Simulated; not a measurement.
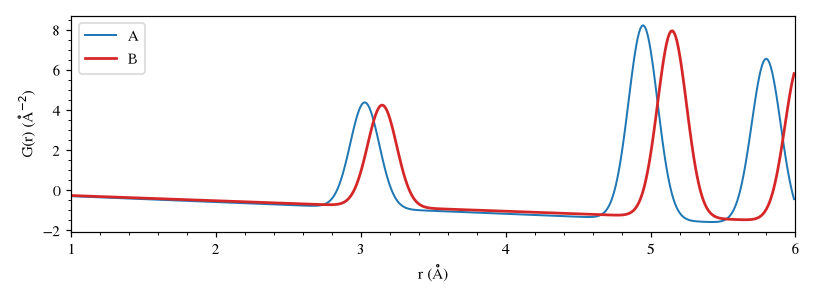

Computed X-ray G(r), with each pair weighted by the product of the atomic numbers (X-ray weights at Q = 0) and a uniform peak width σ = 0.10 Å. No termination ripples are included. Both curves are of Te in space group Fd-3m, for two cells of different size. A: the input geometry of an electronic-structure calculation (not necessarily at equilibrium); the starting structure was generated, so it need not be a known form of this composition; B: the end point of a relaxation with the program, DFT, RPBE, plane waves (420 eV) with PAW, scalar-relativistic; the starting structure was generated, so it need not be a known form of this composition.

Question: How does the volume of B compare with that of A?

Answer: Cell B is larger: the volume of B is 12.3 % above that of A (42.88 and 48.15 Å³ per atom), a mean linear change of 3.9 %. The shortest distance is 3.031 Å in A and 3.151 Å in B.

Question: Give both cells.

Answer: Cell A: a = 7.000 Å, b = 7.000 Å, c = 7.000 Å, α = 90.00°, β = 90.00°, γ = 90.00°
Cell B: a = 7.276 Å, b = 7.276 Å, c = 7.276 Å, α = 90.00°, β = 90.00°, γ = 90.00°

Time and hardware: of two timed runs behind this (inputs of 2 atoms), the shorter needed 2.5 s of wall time and the longer 8.7 s, on 2 threads of Arm Neoverse V2 or Intel Xeon Platinum 8259CL (Skylake/Cascade Lake). Among them: RPBE relaxation, 8.7 s. The hosts were shared, and the program was a development build.
